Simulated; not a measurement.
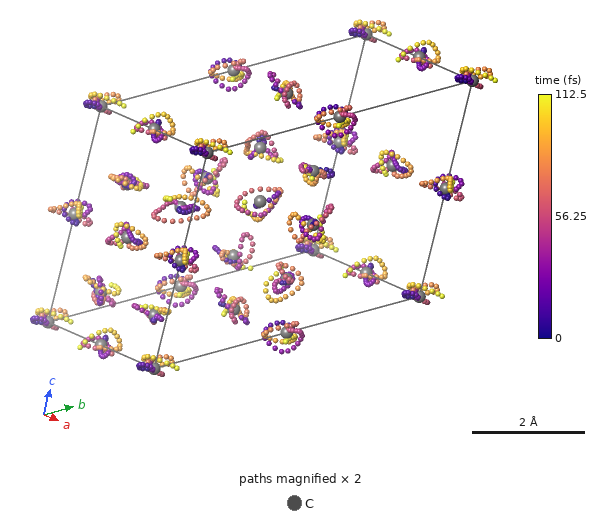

First-principles dynamics of a 16-atom cell of C, 112 fs long. The cell was cut from the diamond crystal. Dots mark each atom's position at evenly spaced times, coloured by time; spheres stand at the starting positions. The excursions are magnified 2 times. Seen slightly off an axis in the reduced simulation cell.

The calculation used an electronic-structure code, DFT PBE-D3(BJ), scalar-relativistic, plane waves, PAW. Set-up: plane-wave cutoff 420 eV; k-point mesh 4 × 4 × 4; Fermi-Dirac smearing 0.24 eV; low-accuracy preset; Langevin thermostat (NVT); set temperature 2800 K; time step 0.75 fs; friction 0.02 per fs.

Question: How do the atoms move?

Answer: Root-mean-square distances from the starting positions over the second half, with the common drift of all atoms taken out: C 0.15 Å. The run lasts only 112 fs, too short to tell vibration from diffusion.

Limits of the set-up: the program's low-accuracy preset was used.

The run took 7.3 min on 1 thread of AMD EPYC 9R45 (Zen 5), on a shared host, peak memory 0.52 GiB.
